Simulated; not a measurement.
**What a change does: geometry relaxation on Co**

System: Co (P6/mmm, 1 atom in the cell).
Method of run 1: DFT, PBE, PAW with the program's default frozen-core files, scalar-relativistic, spin-polarised.

Its volume is 0.68 times that of the source entry. Text and figures count atoms from 1; the logs count them from 0 in places.

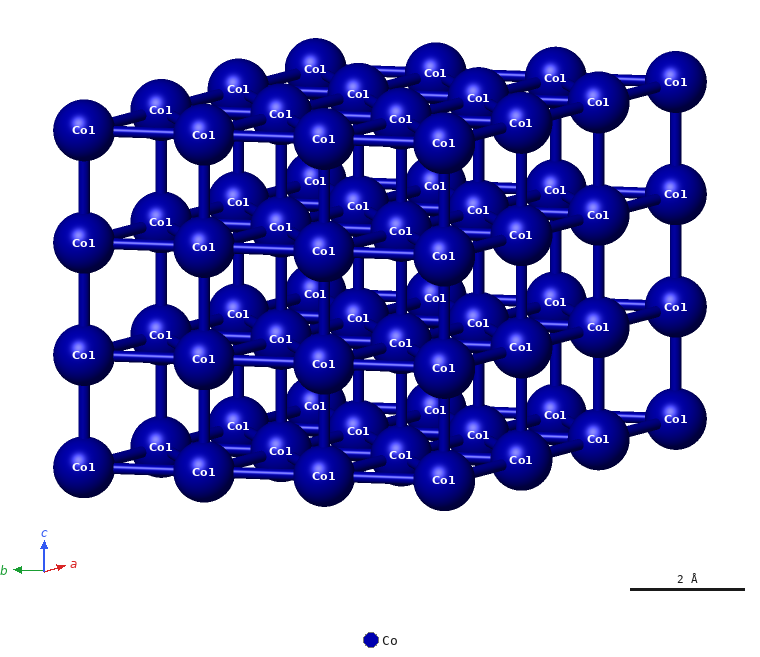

Figure 1. The input geometry (ball-and-stick view of the cell of the calculation, repeated 3 × 3 × 3, seen at an oblique angle; atoms are numbered from 1 in the order of the input).

## Input, run 1
```yaml
crystal:
  lattice:
    - [2.1530998888, 0.0, 0.0]
    - [-1.0765499444, 1.8646392006, 0.0]
    - [0.0, 0.0, 2.0360814387]
  atoms:
    - { symbol: Co, position: [0.0, 0.0, 0.0], spin: 1.7 }
magnetization:
  spin_polarized: true
kpoints:
  mp_grid: { grid: [18, 18, 17] }
scf:
  occupations: { method: fermi_dirac, width: 0.1 }
hamiltonian:
  xc: pbe
  pseudopotentials: { kind: paw }
output:
  forces: true
  stress: true
  write_density: true
  write_potential: true
  elf: true
  volumetric_format: npy
relax:
  f_tol: 0.005
  max_steps: 30
  cell: { stress_tol: 0.23, fix: [volume] }
```

Launched with:
```bash
dft run input.yaml --threads 1 --pin off --max-ram 3072MiB --backend cpu --events-out ev --progress --plain --runs-dir out
```

Hardware: 1 thread of Arm Neoverse V1, 24 GiB of memory available, shared host.

## Output, shortened to warnings, some set-up lines, iterations and results (run 1)
```
WARN: the starting moments were not kept: the SCF closed with an absolute magnetisation of 9.2e-5 μB, where they sum to 1.7 μB in size (1 site). That is at most 0.1 of that sum. Measured as dr2_m measures the in/out step, that magnetisation stands 2.3e-8 eV from none, at or under the dr2_threshold of 1.0e-7 eV: it is no larger than a step whose dr2_m would equal this threshold. The system may …
Basis set: ecut = 420 eV, 151 PW (Γ), exchange–correlation on 30×30×30 points (8 copies of the dense FFT grid, shifted against one another)
Symmetry: 24 space group operations
k-points: 333 of 5508
Initial density: superposition of atomic densities (chi_scale 0.1, normalization cell)
[...]
SCF iter   1: F=—  HF=-5122.324619 eV  |F-HF|=—  |Δ(HF+E_count)|=         —  Δρ=9.66e-2 (↑9.66e-2 ↓9.02e-2)  dr2=1.42e0  dr2_m=6.90e-2  M=1.447 μB ∫|m|=1.457 μB  β_m=0.30  …
SCF iter   2: F=—  HF=-5122.282556 eV  |F-HF|=—  |Δ(HF+E_count)|=   4.21e-2  Δρ=3.93e-2 (↑3.93e-2 ↓3.93e-2)  dr2=1.51e-1  dr2_m=2.60e-2  M=1.433 μB ∫|m|=1.448 μB  β_m=0.27  …
SCF iter   3: F=—  HF=-5123.016103 eV  |F-HF|=—  |Δ(HF+E_count)|=         —  Δρ=9.70e-2 (↑7.61e-2 ↓9.70e-2)  dr2=2.34e-2  dr2_m=5.53e-1  M=0.995 μB ∫|m|=1.006 μB  β_m=0.27  …
SCF iter   4: F=—  HF=-5123.564655 eV  |F-HF|=—  |Δ(HF+E_count)|=   5.49e-1  Δρ=8.37e-2 (↑6.40e-2 ↓8.37e-2)  dr2=2.12e-2  dr2_m=4.05e-1  M=0.933 μB ∫|m|=0.945 μB  β_m=0.42  …
SCF iter   5: F=—  HF=-5124.453575 eV  |F-HF|=—  |Δ(HF+E_count)|=   8.89e-1  Δρ=3.48e-2 (↑3.48e-2 ↓2.93e-2)  dr2=1.08e-3  dr2_m=7.65e-2  M=0.695 μB ∫|m|=0.709 μB  β_m=0.63  …
[... 29 lines ...]
SCF iter   2: F=—  HF=-5124.479852 eV  |F-HF|=—  |Δ(HF+E_count)|=  1.19e-10  Δρ=1.67e-6 (↑1.67e-6 ↓1.08e-6)  dr2=1.82e-10  dr2_m=2.39e-11  M=0.000 μB ∫|m|=0.000 μB  β_m=0.52  …
SCF iter   3: F=—  HF=-5124.479852 eV  |F-HF|=—  |Δ(HF+E_count)|=  2.91e-11  Δρ=1.41e-6 (↑1.04e-6 ↓1.41e-6)  dr2=2.30e-10  dr2_m=3.97e-12  M=0.000 μB ∫|m|=0.000 μB  β_m=0.47  …
SCF iter   4: F=-5124.479852 eV  HF=-5124.479852 eV  |F-HF|=7.28e-12  |Δ(HF+E_count)|=  5.37e-11  Δρ=3.85e-7 (↑3.10e-7 ↓3.85e-7)  dr2=7.80e-12  dr2_m=4.00e-12  M=0.000 μB …
SCF 4 converged in 4 iterations: F = -5124.479852 eV  dr2 = 7.80e-12
relax step   4: F+E_penalty+E_count = -5124.47985190 eV  Δ(F+E_penalty+E_count) = +3.049e-6 eV  max|allowed force component| = 0.000e0 eV/Å  Δτ_max = 0.0000 Å  P = +138.494 …
basis re-selected at this cell: Δ(F+E_penalty+E_count) = +3.049e-6 eV, ΔP = +0.000 GPa vs the last step (what re-selecting the basis moved, of the pressure what is left beyond the Pulay correction that the steps carried, after the strain that the cell walked since its last selection, with what the …
SCF converged after 4 iterations
Magnetization: 0.0001 μB (8.5000 up, 8.5000 down)
Absolute magnetization: 0.0001 μB (∫|ρ↑−ρ↓|, with the PAW one-centre terms)
Spin contamination: 0.0000 ħ² per cell (⟨S²⟩ above its minimum at these occupations)
Per-site moments (μB) at R_I (Å): [(7.941318738876463e-5, 0.8392224932856837)]
Free energy (F): -5124.479852 eV
Harris-Foulkes:  -5124.479852 eV  (|F-HF|=7.28e-12)
Internal energy: -5124.427093 eV  (E = F + TS)
E sigma→0 (E₀):  -5124.453473 eV
Entropy (-TS):   -0.052759 eV (-52.759 meV/atom)
Fermi energy:    26.168838 eV
--- Per-component energies (eV) ---
  E_band       = -127.911265
  E_kinetic    = 467.558435
  E_local      = -2482.981111  (includes V_loc(G=0)·N_el)
  E_nonlocal   = 460.787958
  E_hartree    = 1069.119949
  E_xc         = -162.510370
  E_vxc        = -210.002274  (∫ρ·V_xc dr)
  E_paw        = -1521.797893  (= ΣΔE_a)
  E_vpaw       = -501.514146  (= ΣTr[D̂ρ^β])
  E_aug_tail   = 0.000082  (compensation charges beyond the density's cutoff)
  E_ewald      = -2954.604143
  E_smearing   = -0.052759  (= −TS)
  E_closure    = 0.000000  (closes the sum)
  Σ components = -5124.479852   (vs F -5124.479852, Δ=0.00e0)
--- Forces (eV/Å), atoms counted from 1 ---
  atom   1  Co    -0.00000000    -0.00000000     0.00000000
  max |Σ_I F_I| component: 8.22e-33 eV/Å
--- Stress (GPa, compression-positive) ---
      138.495957      -0.000000       0.000000
       -0.000000     138.495957       0.000000
        0.000000       0.000000     138.491307
  P = ⅓ Tr σ = 138.4944 GPa (1384.944 kbar)
--- Relaxed structure (3 steps of the walk, 3 accepted, 1 SCFs on fresh bases) ---
  F+E_penalty+E_count = -5124.47985190 eV   max|allowed force component| = 0.000e0 eV/Å   (the final SCF, on the basis selected at the relaxed cell)
  cell:  # Å, volume = 8.1744 Å³
    - [2.153947777488653, 0.0, 0.0]
    - [-1.0769738887443265, 1.8653734937302051, 0.0]
    - [0.0, 0.0, 2.0344787716016572]
  atoms:
    - { symbol: Co, position: [0.0, 0.0, 0.0] }
```

The input of run 2 differs as follows (lines with − go, lines with + come):
```diff
-    - { symbol: Co, position: [0.0, 0.0, 0.0], spin: 1.7 }
+    - { symbol: Co, position: [0.0, 0.0, 0.0], spin: 2.0 }
-  mp_grid: { grid: [18, 18, 17] }
+  mp_grid: { grid: [22, 22, 21] }
+  n_extra_bands: 32
```

How does run 2 compare with run 1?

With the same functional and potentials, run 2 lies 1.8 meV per atom higher (other lines of the input change too). The SCF takes 38 iterations over all geometry steps against 31. The irreducible k-points go from 333 to 572. On the same kind of shared host run 2 took about 4.3 times as long.

## Output, shortened to warnings, some set-up lines, iterations and results (run 2)
```
WARN: the starting moments were not kept: the SCF closed with an absolute magnetisation of 1.8e-5 μB, where they sum to 2 μB in size (1 site). That is at most 0.1 of that sum. Measured as dr2_m measures the in/out step, that magnetisation stands 9.4e-10 eV from none, at or under the dr2_threshold of 1.0e-7 eV: it is no larger than a step whose dr2_m would equal this threshold. The system may hold …
Basis set: ecut = 420 eV, 151 PW (Γ), exchange–correlation on 30×30×30 points (8 copies of the dense FFT grid, shifted against one another)
Symmetry: 24 space group operations
k-points: 572 of 10164
Initial density: superposition of atomic densities (chi_scale 0.1, normalization cell)
[...]
SCF iter   1: F=—  HF=-5122.257230 eV  |F-HF|=—  |Δ(HF+E_count)|=         —  Δρ=1.05e-1 (↑1.05e-1 ↓7.81e-2)  dr2=1.33e0  dr2_m=1.03e-1  M=1.638 μB ∫|m|=1.651 μB  β_m=0.30  …
SCF iter   2: F=—  HF=-5122.282464 eV  |F-HF|=—  |Δ(HF+E_count)|=   2.52e-2  Δρ=5.36e-2 (↑3.59e-2 ↓5.36e-2)  dr2=1.92e-1  dr2_m=4.26e-2  M=1.605 μB ∫|m|=1.623 μB  β_m=0.27  …
SCF iter   3: F=—  HF=-5122.000885 eV  |F-HF|=—  |Δ(HF+E_count)|=         —  Δρ=1.49e-1 (↑1.49e-1 ↓1.00e-1)  dr2=1.83e-1  dr2_m=1.14e0  M=1.057 μB ∫|m|=1.065 μB  β_m=1.00  …
SCF iter   4: F=—  HF=-5124.639225 eV  |F-HF|=—  |Δ(HF+E_count)|=    2.64e0  Δρ=1.36e-1 (↑1.36e-1 ↓1.28e-1)  dr2=3.03e0  dr2_m=5.91e-3  M=1.011 μB ∫|m|=1.030 μB  β_m=0.27  …
SCF iter   5: F=—  HF=-5124.269913 eV  |F-HF|=—  |Δ(HF+E_count)|=   3.69e-1  Δρ=3.84e-2 (↑3.84e-2 ↓3.58e-2)  dr2=1.63e-2  dr2_m=9.48e-2  M=0.838 μB ∫|m|=0.852 μB  β_m=0.27  …
[... 36 lines ...]
SCF iter   2: F=—  HF=-5124.478048 eV  |F-HF|=—  |Δ(HF+E_count)|=  9.64e-11  Δρ=2.00e-6 (↑2.00e-6 ↓1.64e-6)  dr2=2.15e-11  dr2_m=2.21e-10  M=0.000 μB ∫|m|=0.000 μB  β_m=0.65  …
SCF iter   3: F=—  HF=-5124.478048 eV  |F-HF|=—  |Δ(HF+E_count)|=  1.37e-10  Δρ=2.37e-6 (↑1.02e-6 ↓2.37e-6)  dr2=9.22e-11  dr2_m=2.08e-10  M=0.000 μB ∫|m|=0.000 μB  β_m=0.65  …
SCF iter   4: F=-5124.478048 eV  HF=-5124.478048 eV  |F-HF|=3.91e-11  |Δ(HF+E_count)|=  3.27e-11  Δρ=7.88e-7 (↑7.88e-7 ↓2.05e-7)  dr2=2.77e-11  dr2_m=9.24e-12  M=0.000 μB …
SCF 4 converged in 4 iterations: F = -5124.478048 eV  dr2 = 2.77e-11
relax step   4: F+E_penalty+E_count = -5124.47804786 eV  Δ(F+E_penalty+E_count) = -1.446e-6 eV  max|allowed force component| = 0.000e0 eV/Å  Δτ_max = 0.0000 Å  P = +138.515 …
basis re-selected at this cell: Δ(F+E_penalty+E_count) = -1.446e-6 eV, ΔP = -0.001 GPa vs the last step (what re-selecting the basis moved, of the pressure what is left beyond the Pulay correction that the steps carried, after the strain that the cell walked since its last selection, with what the …
SCF converged after 4 iterations
Magnetization: 0.0002 μB (8.5001 up, 8.4999 down)
Absolute magnetization: 0.0002 μB (∫|ρ↑−ρ↓|, with the PAW one-centre terms)
Spin contamination: 0.0000 ħ² per cell (⟨S²⟩ above its minimum at these occupations)
Per-site moments (μB) at R_I (Å): [(0.00018239162355265128, 0.8393883335856882)]
Free energy (F): -5124.478048 eV
Harris-Foulkes:  -5124.478048 eV  (|F-HF|=3.91e-11)
Internal energy: -5124.423933 eV  (E = F + TS)
E sigma→0 (E₀):  -5124.450990 eV
Entropy (-TS):   -0.054115 eV (-54.115 meV/atom)
Fermi energy:    26.175271 eV
--- Per-component energies (eV) ---
  E_band       = -127.895683
  E_kinetic    = 467.550736
  E_local      = -2483.020451  (includes V_loc(G=0)·N_el)
  E_nonlocal   = 460.807823
  E_hartree    = 1069.144311
  E_xc         = -162.506520
  E_vxc        = -209.997202  (∫ρ·V_xc dr)
  E_paw        = -1521.805843  (= ΣΔE_a)
  E_vpaw       = -501.525632  (= ΣTr[D̂ρ^β])
  E_aug_tail   = 0.000082  (compensation charges beyond the density's cutoff)
  E_ewald      = -2954.594070
  E_smearing   = -0.054115  (= −TS)
  E_closure    = 0.000000  (closes the sum)
  Σ components = -5124.478048   (vs F -5124.478048, Δ=0.00e0)
--- Forces (eV/Å), atoms counted from 1 ---
  atom   1  Co     0.00000000    -0.00000000     0.00000000
  max |Σ_I F_I| component: 3.45e-31 eV/Å
--- Stress (GPa, compression-positive) ---
      138.515958       0.000000      -0.000000
        0.000000     138.515958      -0.000000
       -0.000000      -0.000000     138.513037
  P = ⅓ Tr σ = 138.5150 GPa (1385.150 kbar)
--- Relaxed structure (3 steps of the walk, 3 accepted, 1 SCFs on fresh bases) ---
  F+E_penalty+E_count = -5124.47804786 eV   max|allowed force component| = 0.000e0 eV/Å   (the final SCF, on the basis selected at the relaxed cell)
  cell:  # Å, volume = 8.1744 Å³
    - [2.1537349862352912, 0.0, 0.0]
    - [-1.0768674931176456, 1.8651892110990904, 0.0]
    - [0.0, 0.0, 2.034880808692577]
  atoms:
    - { symbol: Co, position: [0.0, 0.0, 0.0] }
```

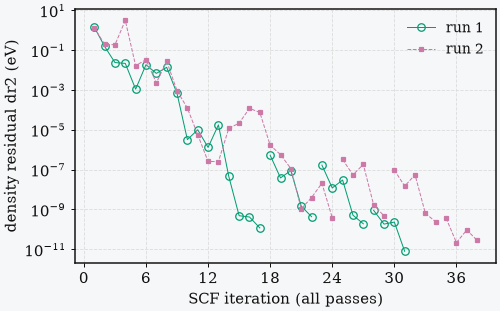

Figure 2. Convergence of the two runs: density residual dr2 against the SCF iteration. A break in a curve parts two SCF passes. Run 1 takes 31 iterations in all, and run 2 takes 38.

## The two runs side by side

| quantity | run 1 | run 2 |
| --- | --- | --- |
| outcome | converged | converged |
| free energy per atom (eV) | −5124.4799 | −5124.4780 |
| energy per atom, smearing taken to zero (eV) | −5124.4535 | −5124.4510 |
| net moment of the cell (μB) | 0.00 | 0.00 |
| absolute moment of the cell (μB) | 0.00 | 0.00 |
| pressure (GPa) | 138.49 | 138.51 |
| largest force (eV/Å) | 0.000 | 0.000 |
| SCF iterations | 31 | 38 |
| irreducible k-points | 333 | 572 |
| wall time (shared host) | 36 s | 2.6 min |

For both runs: Warnings: starting moments were lost or changed. For run 1: The cell is under a pressure of 138 GPa at this level, so it is not at its volume of zero pressure. For run 2: The cell is under a pressure of 139 GPa at this level, so it is not at its volume of zero pressure.
